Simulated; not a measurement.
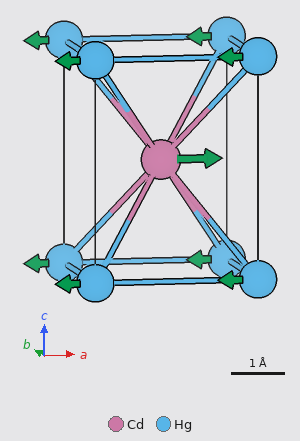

The lowest optical mode of a crystal of CdHg (a generated structure), space group P4/mmm (No. 123), at the zone centre. The green arrows give the relative displacements of the atoms. The picture is a ball-and-stick view of the cell of the calculation, seen slightly off an axis.

The calculation used an electronic-structure code, DFT PBEsol, scalar-relativistic, plane waves, PAW.

Input
```yaml
crystal:
  lattice:
    - [3.1719846704, 0.0, 0.0]
    - [0.0, 3.1719846704, 0.0]
    - [0.0, 0.0, 4.3056807722]
  atoms:
    - { symbol: Cd, position: [0.5, 0.5, 0.5] }
    - { symbol: Hg, position: [0.0, 0.0, 0.0] }
basis:
  ecutwfc: 420
kpoints:
  mp_grid: { grid: [14, 14, 10] }
hamiltonian:
  xc: pbesol
scf:
  occupations: { method: fermi_dirac, width: 0.15 }
output:
  eigenvalues: true
phonons:
  method: dfpt
  eigenvectors: true
```

The frequencies depend somewhat on the k-mesh and the smearing.

**Is this crystal at a minimum with respect to the drawn distortion?**

Yes: this softest mode has a real frequency, and so have all others here. That speaks for this wave vector alone: the rest of the zone isn't judged here. This is the E_u mode (doubly degenerate; one member of the set is drawn) at 55 cm⁻¹, the lowest optical level, infrared-active by symmetry. The Cd sublattice moves against the Hg sublattice, along a; the kinetic energy is shared as Cd 64 %, Hg 36 %. In this calculation the crystal has no gap, so free carriers would screen its infrared response.

The PBEsol phonon run behind this took 2 min of wall time on one thread (processor not recorded). The program was a development build.
